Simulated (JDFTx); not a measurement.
# Energy of TiP along an even scaling of the cell

System: TiP (2 atoms in the cell).
Method: Kohn-Sham DFT of a periodic cell, PBE, PseudoDojo-SR-PBE-0.5-standard, no spin polarisation (JDFTx 1.7.0 (patched build)).

The 7 runs differ only in the geometry, by an even scaling of the cell at fixed fractional positions. The structure was built on a prototype by a generator; it need not be a known phase.

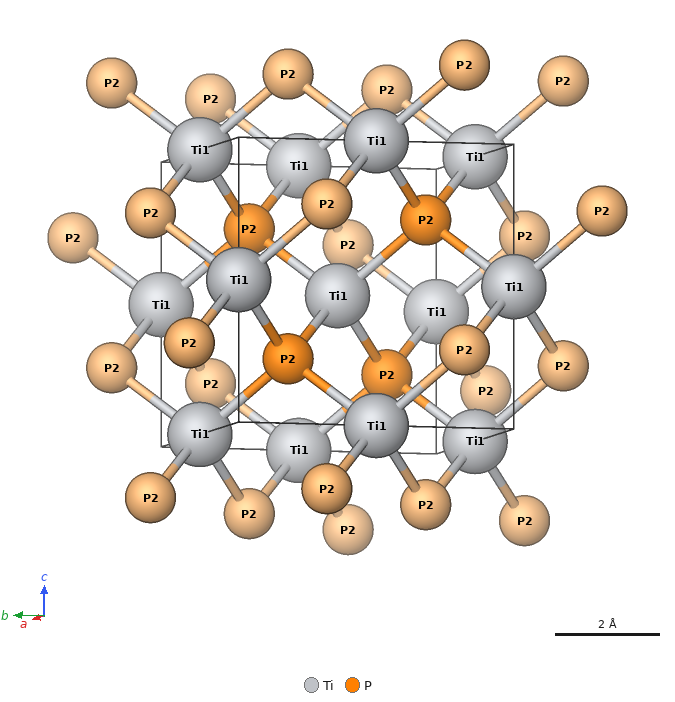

Figure 1. The structure of run 4 (ball-and-stick view of the cell 4 times as large as that of the calculation, set on its symmetry axes, seen at an oblique angle; neighbours outside the cell are drawn fainter; atoms are numbered from 1 in the order of the input).

### Input of run 4
```
lattice \
    0.0000000000     5.2445569137     5.2445569137 \
    5.2445569137     0.0000000000     5.2445569137 \
    5.2445569137     5.2445569137     0.0000000000
coords-type Lattice
ion Ti     0.5000000000     0.5000000000     0.5000000000 1
ion P      0.2500000000     0.2500000000     0.2500000000 1

ion-species pseudo/Ti.upf
ion-species pseudo/P.upf
elec-cutoff 42 336
elec-ex-corr gga-PBE
kpoint-folding 8 8 8
elec-smearing Fermi 0.0018374661
elec-n-bands 14
electronic-SCF nIterations 100 energyDiffThreshold 1e-09
electronic-minimize nIterations 30 energyDiffThreshold 1e-7
forces-output-coords Cartesian

dump-name run.$VAR
dump End Ecomponents EigStats BandEigs Kpoints Forces Stress
```

Command:
```bash
jdftx -c 1 -i TiP.in -o TiP.out
```

Lattice vectors (Å) and fractional positions of run 4:
```
   0.000000    2.775300    2.775300
   2.775300    0.000000    2.775300
   2.775300    2.775300    0.000000
Ti  0.500000  0.500000  0.500000
P   0.250000  0.250000  0.250000
```

Run 3 differs from it as follows:
```diff
-    0.0000000000     5.2445569137     5.2445569137 \
-    5.2445569137     0.0000000000     5.2445569137 \
-    5.2445569137     5.2445569137     0.0000000000
+    0.0000000000     5.2093574846     5.2093574846 \
+    5.2093574846     0.0000000000     5.2093574846 \
+    5.2093574846     5.2093574846     0.0000000000
```

### Results, with one run withheld

| run | volume per atom (Å³) | free energy per atom, from the lowest run given (meV) | pressure (GPa) |
| --- | --- | --- | --- |
| 1 | 20.094 | 23.01 | 6.04 |
| 2 | 20.521 | 9.87 | 3.82 |
| 3 | 20.949 | ? | ? |
| 4 | 21.376 | 0.00 | −0.01 |
| 5 | 21.804 | 2.26 | −1.67 |
| 6 | 22.231 | 8.71 | −3.17 |
| 7 | 22.659 | 18.98 | −4.52 |

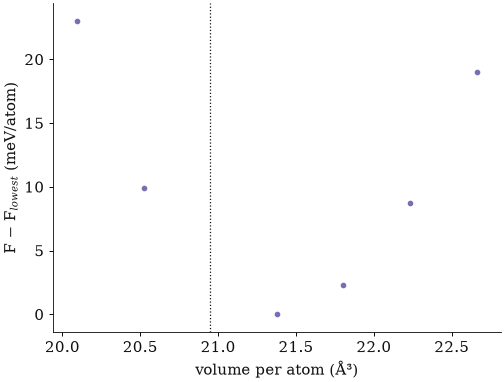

Figure 2. Free energy per atom of the runs given; the dotted line marks run 3.

What should run 3 give?

A cubic polynomial in V^(−2/3) (the Birch–Murnaghan form), fitted to the 6 runs given, misses them by under 0.01 meV per atom. With x = V^(−2/3) − 0.12967 Å⁻², it reads F = 0.020044 − 260.86 x + 7.7279e+05 x² − 77481 x³ (meV per atom). At run 3 it gives 2.37 meV per atom, and the run itself gives 2.38. The slope of the fit gives a pressure −dF/dV of 1.82 GPa there, and the run prints 1.81 GPa. The fit has its minimum at 21.374 Å³ per atom, where V d²F/dV² gives 86.8 GPa: the bulk modulus at this level, since symmetry fixes the shape and the positions.

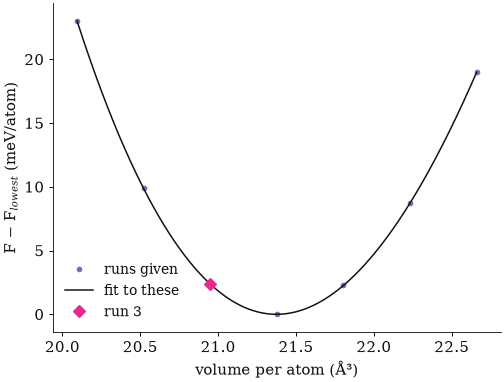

Figure 3. The fit and the withheld run.

### Some lines of the output (run 3)
```
[...]
elec-smearing Fermi 0.00183747
unit cell volume = 282.737
     Etot =      -64.9592797923742324
        F =      -64.9598779144755696
	HOMO-LUMO gap: +0.003346
	Optical gap  : +0.018353 at state 15 ( [ +0.000000 +0.250000 -0.375000 ] spin 0 )
```

Timing: 7 timed runs behind this (PBE equation of state; inputs of 2 atoms) needed 2 to 2.1 min of wall time each (median 2.1 min), on one thread of Arm Neoverse V1. The hosts were shared with other jobs, which can slow a run.
